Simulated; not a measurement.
## Run report: Ga2Se3, single-point calculation

The run: single-point calculation of Ga2Se3 (R-3m, 5 atoms in the cell). Method and program: DFT PBE, scalar-relativistic, plane waves, PAW, no spin polarisation.

The structure was made by swapping elements on the sites of another compound; it need not be a known phase. It belongs to a series of runs on one base structure; here: tetradymite type (R-3m, No. 166). Figures and captions count atoms from 1; the log counts them from 0 in places.

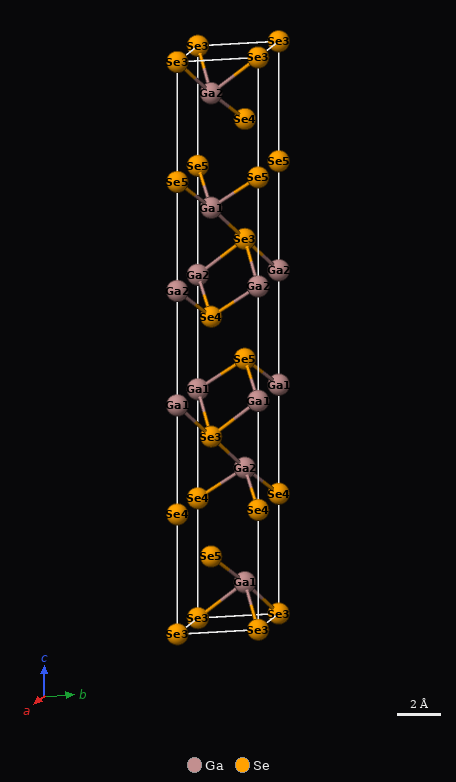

The structure as given in the input (ball-and-stick view of the cell 3 times as large as that of the calculation, set on its symmetry axes, seen slightly off an axis; atoms are numbered from 1 in the order of the input). Near neighbours in the crystal (not all of them lie inside the picture): Ga has 6 Se at 2.80 to 2.95 Å; Se has 6 Ga at 2.95 Å; Se has 3 Ga at 2.80 Å.

Input file:
```yaml
crystal:
  lattice:
    - [1.9953649609, 1.1520244973, 9.2495287539]
    - [-1.9953649609, 1.1520244973, 9.2495287539]
    - [0.0, -2.3040489946, 9.2495287539]
  atoms:
    - { symbol: Ga, position: [0.4, 0.4, 0.4] }
    - { symbol: Ga, position: [0.6, 0.6, 0.6] }
    - { symbol: Se, position: [0.0, 0.0, 0.0] }
    - { symbol: Se, position: [0.2095, 0.2095, 0.2095] }
    - { symbol: Se, position: [0.7905, 0.7905, 0.7905] }
basis:
  ecutwfc: 420
kpoints:
  mp_grid: { grid: [6, 6, 6] }
hamiltonian:
  xc: pbe
scf:
  occupations: { method: gaussian, width: 0.1 }
  lower_state_search: "off"
output:
  forces: true
  stress: true
  eigenvalues: true
```

Launch command:
```bash
dft run input.yaml --threads 1 --pin off --max-ram 2560MiB --backend cpu --events-out ev --progress --plain --runs-dir out
```

The program's output:
```
basis.fft_grid_basis auto: the FFT boxes are laid along the combinations [[1, 0, -1], [0, 1, -1], [0, 0, 1]] of the cell's own vectors, 3.991, 3.991 and 9.532 Å long. The dense box has 27×27×64 points. Along the cell's own vectors, as sized, it would have 64×64×64, 5.62 times as many. Of the 12 symmetry operations that the crystal satisfies within crystal.symmetry.tolerance (time reversal apart; of a slab, those that keep its plane) the dense box along the cell's own vectors carries 12, and the one as laid loses 8 of those. basis.fft_grid_basis: typed keeps the cell's own vectors: state it where this run's energies or levels are differenced outside the engine with another run's, or held beside a run that keeps those vectors.
Engine: dft, aarch64-unknown-linux-gnu
Pseudopotentials: kind: paw
Pseudopotential: Ga, paw, valence charge 13, recommended cutoff 420 eV (normal), Ga.paw
Pseudopotential: Se, paw, valence charge 16, recommended cutoff 420 eV (normal), Se.paw
Functional definition: PBE
  parameter kappa = 0.804
  parameter beta = 0.06672455060314922
  exchange = pbe_x(kappa = kappa, mu = beta*pi^2/3)
  correlation = pbe_c(beta = beta)
Crystal: 5 atoms, lattice volume = 127.572 Å³
Basis set: ecut = 420 eV, 2509 PW (Γ), FFT grids on a1−a3, a2−a3, a3, exchange–correlation on 54×54×128 points (8 copies of the dense FFT grid, shifted against one another)
Bands: 45, of which v1, the nominal top of the filled ones, is band 37 counted from 1 (36 counted from 0)
Symmetry: 12 space group operations
Space group: R-3m (ITA 166), of the structure as read, at distance tolerance 5.0e-5 Å
k-points: 32 of 216
Non-local potential: Ga, projectors of the file, l = 0: 2, l = 1: 2, l = 2: 3, l = 3: 1
Non-local potential: Se, projectors of the file, l = 0: 2, l = 1: 2, l = 2: 3, l = 3: 1
PAW form: soft (Blöchl's): semilocal exchange-correlation on the pseudo side does not see the compensation charge
PAW one-centre angular grid: Ga, 590 points (default); XC on 64 Gauss nodes
PAW one-centre angular grid: Se, 590 points (default); XC on 64 Gauss nodes
Initial density: superposition of atomic densities (neutral atoms: chi_scale 0, normalization atom), corrected by the library's trained network
Initial wavefunctions: pseudopotential atomic-orbital guess
Functional: x = pbe(κ = 0.804, μ = 0.2195149727645171), c = pbe(β = 0.06672455060314922)
SCF iter   1: F=—  HF=-23974.184415 eV  |F-HF|=—  |Δ(HF+E_count)|=         —  Δρ=2.15e-3  dr2=9.95e-3  ethr=1.77e-3  ⟨swp⟩=5.8  Hψ=5087  notcnv=0  defer=16
preconditioner: auto → LDOS  [metal: Δε(μ)=0.093 eV  Ē_g=13.412 eV  σ=0.100 eV  W_gap=0.48  n_scr=36 (ndim 8)  ℏωp=21.8 eV  f_vac=0.030  D(μ)=2.32/eV (n_scr^D=4)  β→1.0]
SCF iter   2: F=—  HF=-23974.182199 eV  |F-HF|=—  |Δ(HF+E_count)|=   2.22e-3  Δρ=1.25e-3  dr2=3.33e-3  ethr=1.34e-5  ⟨swp⟩=2.0  Hψ=2413  notcnv=0  defer=18
SCF iter   3: F=—  HF=-23974.181177 eV  |F-HF|=—  |Δ(HF+E_count)|=   1.02e-3  Δρ=2.81e-4  dr2=1.71e-4  ethr=4.49e-6  ⟨swp⟩=2.0  Hψ=2071  notcnv=0  defer=18
SCF iter   4: F=—  HF=-23974.181089 eV  |F-HF|=—  |Δ(HF+E_count)|=   8.87e-5  Δρ=8.35e-5  dr2=9.60e-6  ethr=2.31e-7  ⟨swp⟩=2.0  Hψ=2070  notcnv=0  defer=18
SCF iter   5: F=—  HF=-23974.181071 eV  |F-HF|=—  |Δ(HF+E_count)|=   1.73e-5  Δρ=2.17e-5  dr2=6.93e-7  ethr=1.30e-8  ⟨swp⟩=2.0  Hψ=2071  notcnv=0  defer=18
SCF iter   6: F=-23974.181072 eV  HF=-23974.181072 eV  |F-HF|=3.59e-8  |Δ(HF+E_count)|=   2.13e-7  Δρ=6.13e-6  dr2=3.46e-8  ethr=1.35e-10  ⟨swp⟩=8.2  Hψ=6128  notcnv=0
SCF 1 converged in 6 iterations: F = -23974.181072 eV  dr2 = 3.46e-8
  greatest PAW one-centre occupation: 1.000 electrons in one spin orbital (limit 2), on the Se atom at site 4 (counted from 0), in its partial waves of l = 2
```

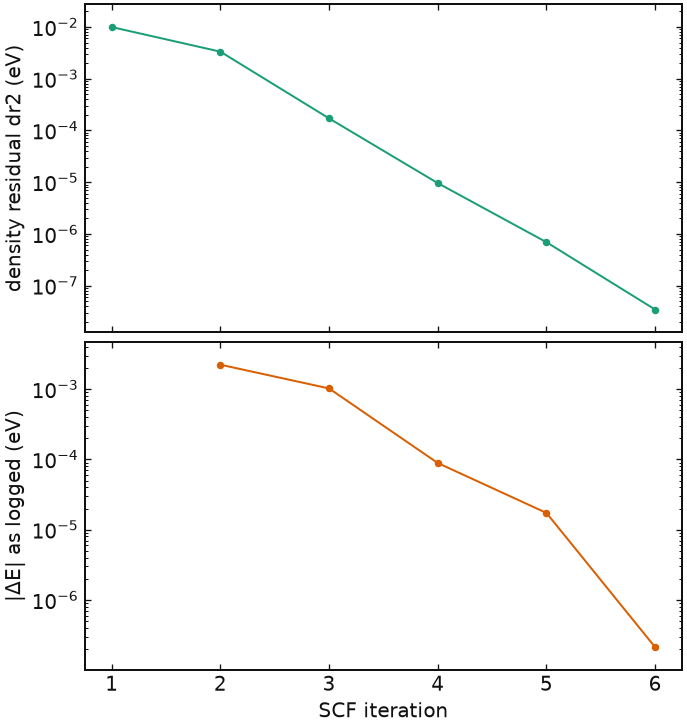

Convergence of the self-consistent field: density residual dr2 and size of the energy change against the SCF iteration. The residual falls at every step.

```
SCF converged after 6 iterations
Free energy (F): -23974.181072 eV
Harris-Foulkes:  -23974.181072 eV  (|F-HF|=3.59e-8)
Internal energy: -23974.168242 eV  (E = F + TS)
E sigma→0 (E₀):  -23974.174657 eV
Entropy (-TS):   -0.012829 eV (-2.566 meV/atom)
Fermi energy:    6.480123 eV
--- Per-component energies (eV) ---
  E_band       = -1346.119352
  E_kinetic    = 572.389103
  E_local      = -11247.765953  (includes V_loc(G=0)·N_el)
  E_nonlocal   = -934.182087
  E_hartree    = 5418.789115
  E_xc         = -442.873160
  E_vxc        = -399.843181  (∫ρ·V_xc dr)
  E_paw        = -9716.000633  (= ΣΔE_a)
  E_vpaw       = -174.284891  (= ΣTr[D̂ρ^β])
  E_aug_tail   = -0.001976  (compensation charges beyond the density's cutoff)
  E_ewald      = -7624.522651
  E_smearing   = -0.012829  (= −TS)
  E_closure    = -0.000000  (closes the sum)
  Σ components = -23974.181072   (vs F -23974.181072, Δ=0.00e0)
--- Forces (eV/Å), atoms counted from 1 ---
  atom   1  Ga    -0.00000000    -0.00000000     0.90933109
  atom   2  Ga     0.00000000     0.00000000    -0.90933109
  atom   3  Se     0.00000000     0.00000000     0.00000000
  atom   4  Se    -0.00000000    -0.00000000     1.62461350
  atom   5  Se     0.00000000     0.00000000    -1.62461350
  max |Σ_I F_I| component: 2.22e-16 eV/Å
--- Stress (GPa, compression-positive) ---
       -7.121052       0.000000       0.000000
        0.000000      -7.121052       0.000000
        0.000000       0.000000     -10.700175
  P = ⅓ Tr σ = -8.3141 GPa (-83.141 kbar)
--- Band table (eV; the first three rows and the last of 32) ---
  k-point 0: bands = ["-40.8121", "-40.8116", "-40.8116", "-40.8100", "-40.8100", "-40.6677", "-40.6672", "-40.6563", "-40.6563", "-40.6546", "-40.6546", "-40.6212", "-40.6212", "-40.6211", "-40.6211", "-8.1279", "-8.1279", "-8.1243", "-8.1243", "-8.1176", "-8.1152", "-8.1067", "-8.1067", "-8.1036", "-8.1036", "-6.6319", "-5.9803", "-5.4723", "0.8779", "1.7983", "5.7887", "5.7887", "5.8318", "5.8318", "6.0594", "6.1779", "6.4249", "6.4249", "9.0334", "9.3956", "10.6306", "10.6306", "11.2080", "12.1138", "12.1138"]
  k-point 1: bands = ["-40.8121", "-40.8117", "-40.8116", "-40.8100", "-40.8100", "-40.6676", "-40.6672", "-40.6564", "-40.6563", "-40.6547", "-40.6546", "-40.6212", "-40.6212", "-40.6210", "-40.6210", "-8.1505", "-8.1361", "-8.1254", "-8.1218", "-8.1145", "-8.1125", "-8.1079", "-8.1057", "-8.1047", "-8.1019", "-6.4423", "-5.8355", "-5.3466", "0.9195", "1.7964", "4.3743", "4.7675", "4.9229", "5.2730", "5.7192", "6.3481", "6.5932", "7.6786", "7.7755", "10.5031", "10.9381", "11.2073", "11.2876", "11.8979", "12.3650"]
  k-point 2: bands = ["-40.8120", "-40.8117", "-40.8117", "-40.8100", "-40.8098", "-40.6675", "-40.6672", "-40.6565", "-40.6561", "-40.6549", "-40.6545", "-40.6213", "-40.6211", "-40.6210", "-40.6207", "-8.1920", "-8.1593", "-8.1241", "-8.1189", "-8.1161", "-8.1114", "-8.1059", "-8.1007", "-8.0972", "-8.0959", "-5.9699", "-5.5166", "-5.1286", "0.7931", "1.5057", "3.0065", "3.9976", "4.2268", "4.7989", "5.0894", "6.0584", "6.2971", "6.3139", "8.2508", "9.9546", "10.9573", "11.1444", "11.7159", "12.2168", "12.7221"]
  k-point 31: bands = ["-40.8121", "-40.8116", "-40.8116", "-40.8100", "-40.8100", "-40.6677", "-40.6672", "-40.6563", "-40.6563", "-40.6546", "-40.6546", "-40.6212", "-40.6212", "-40.6211", "-40.6211", "-8.1279", "-8.1279", "-8.1243", "-8.1243", "-8.1173", "-8.1154", "-8.1068", "-8.1068", "-8.1036", "-8.1036", "-6.3951", "-6.3924", "-5.2627", "0.3843", "2.7261", "4.6357", "5.7780", "5.7780", "5.8572", "5.8572", "6.3999", "6.3999", "7.8644", "7.8876", "9.8836", "10.9126", "10.9126", "11.3432", "11.6763", "11.6763"]
```

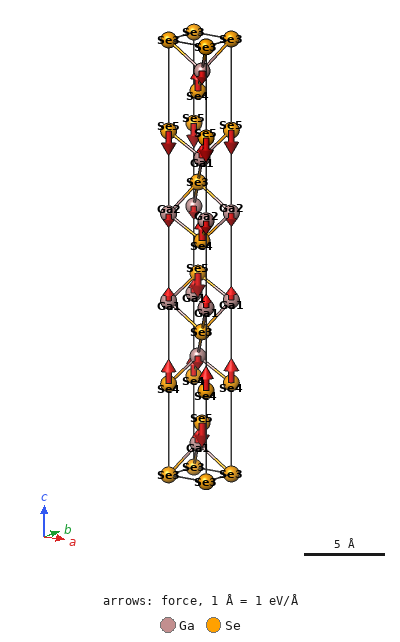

Forces on the atoms as red arrows (ball-and-stick view of the cell 3 times as large as that of the calculation, set on its symmetry axes, seen slightly off an axis; atoms are numbered from 1 in the order of the input). The largest act on Se4, Se5 (1.62 eV/Å); Ga1, Ga2 (0.91 eV/Å). The geometry is not a stationary point of this energy.

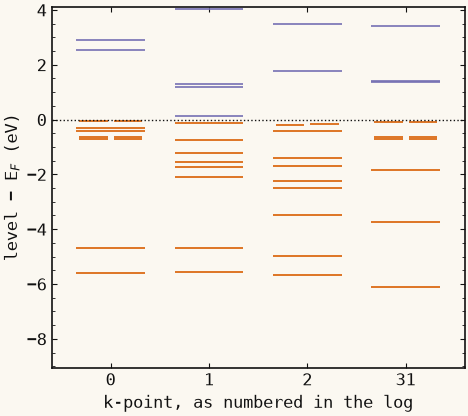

Kohn–Sham levels near the Fermi level (dotted) at the few k-points that the log prints; levels within 0.02 eV of each other stand side by side. The system is metallic on the full mesh.

Results in brief:

```json
{"quantity": "outcome", "value": "converged"}
{"quantity": "space group (tolerance 0.01 Å)", "value": "R-3m (166)"}
{"quantity": "electrons treated", "value": "74"}
{"quantity": "free energy", "value": "−23974.1811 eV"}
{"quantity": "Fermi energy", "value": "6.480 eV"}
{"quantity": "gap on the k-point mesh", "value": "none (metallic)"}
{"quantity": "pressure", "value": "−8.31 GPa"}
{"quantity": "largest force (length of the vector)", "value": "1.625 eV/Å"}
{"quantity": "hardware", "value": "1 thread of Arm Neoverse V1, 24 GiB of memory available, shared host"}
{"quantity": "wall time", "value": "8.8 s"}
{"quantity": "peak memory", "value": "0.44 GiB"}
```

Remarks:

The cell is under a tension of 8.3 GPa at this level, so it is not at its equilibrium volume.
